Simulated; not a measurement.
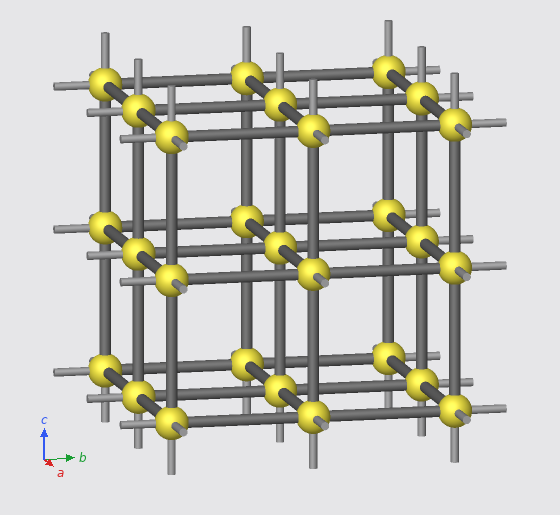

A cut-out of a periodic net derived from a crystal structure. Nodes are coloured by topological kind. Short stubs are edges that leave the cut-out.

Question: Classify the net: periodicity, connectivity, name.

Answer: A uninodal 6-connected, three-periodic net. It is the pcu net, known from NaCl, ReO3 and the B-X framework of perovskite.

Question: Give point symbol and coordination sequence.

Answer: 4^12.6^3, sequence 6, 18, 38, 66.

The net was derived as follows. The compound is AcCl3 (space group Pm-3m, No. 221), taken as the input geometry of an electronic-structure calculation (not necessarily at equilibrium); the starting structure was generated, so it need not be a known form of this composition. Bonds are taken as Ac–Cl below 3.2 Å; no other contact counts. Atoms with one bond or none are removed and atoms with two bonds are replaced by edges, until no such atom is left. Ac is a 6-connected node. Cl becomes part of the edges.

Timing: a run of the PBE single point behind this (4 atoms in its input) needed 31 s of wall time on 2 threads of Arm Neoverse V1. Command: `dft run input.yaml --threads 2 --pin off --max-ram 3072MiB --backend cpu --events-out ev --progress --plain --runs-dir out`. The host was shared, and the program was a development build.
